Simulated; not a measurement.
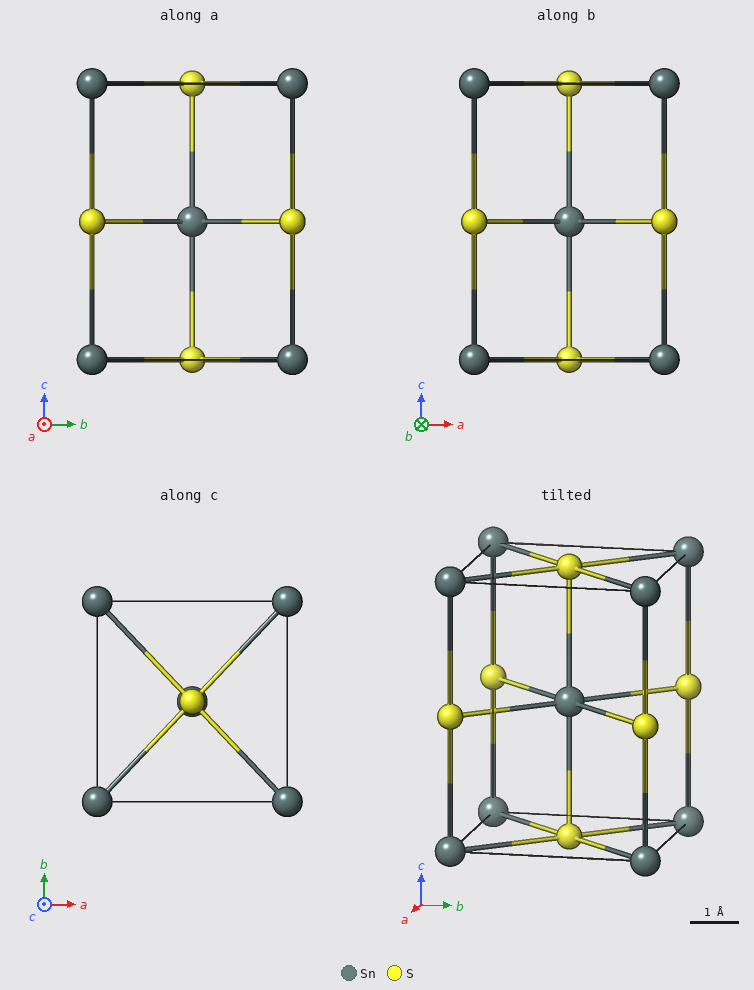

View along the a axis, along the b axis, along the c axis and slightly off an axis, drawn as a ball-and-stick model. The parallelepiped is the conventional unit cell.

Lattice parameters: a = 3.999 Å, b = 4.214 Å, c = 5.807 Å, α = 90.00°, β = 90.00°, γ = 90.00°. Put a along x and b in the xy plane.

> From the views, write a POSCAR file.

```
Sn S
1.0
     3.999    0.000    0.000
     0.000    4.214    0.000
     0.000    0.000    5.807
Sn S
2 2
Direct
  0.0000 0.0000 0.0000
  0.5000 0.5000 0.5000
  0.0000 0.0000 0.5000
  0.5000 0.5000 0.0000
```

Starting structure: a structure type filled with these elements by a generator (whether the compound takes this form wasn't checked). The cell was then strained or its atoms displaced on purpose. It went into a calculation with the program.

Run time: the r2SCAN single point behind this (2 atoms in its input) took 3.8 s of wall time on 4 threads (processor not recorded). The program was a development build.
